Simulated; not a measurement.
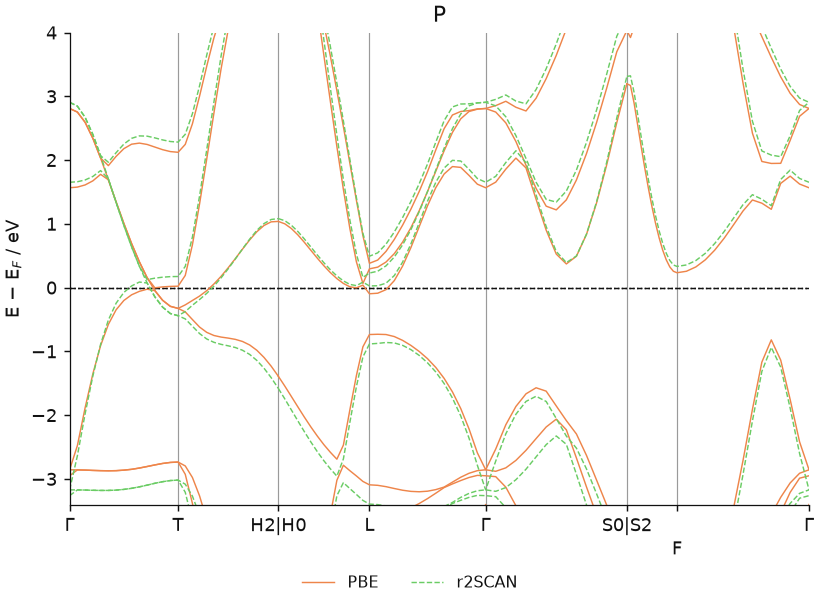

Band structures of P, space group R-3m, 2 atoms in the cell, by two methods on the same cell. Each is counted from its own Fermi level.

What changes from one method to the other?

Both give a metal. The 4 bands that come within 1 eV of the Fermi level differ by 0.16 eV on average and by 0.44 eV at most (at F).

Settings. PBE: DFT PBE, scalar-relativistic, plane waves, PAW, no spin polarisation, 18×18×18 k mesh, 420 eV cutoff, Gaussian smearing of 0.1 eV. r2SCAN: DFT r2SCAN, scalar-relativistic, plane waves, PAW, no spin polarisation, 18×18×18 k mesh, 500 eV cutoff, Gaussian smearing of 0.1 eV.

The structure is an invented one, so it need not be a known or stable phase.

Wall-clock times with 2 atoms in the input: PBE single point, 73 s; r2SCAN single point, 2.4 min. They ran on one thread of Arm Neoverse N1. This isn't a like-for-like benchmark. The hosts were shared, and the program was a development build.
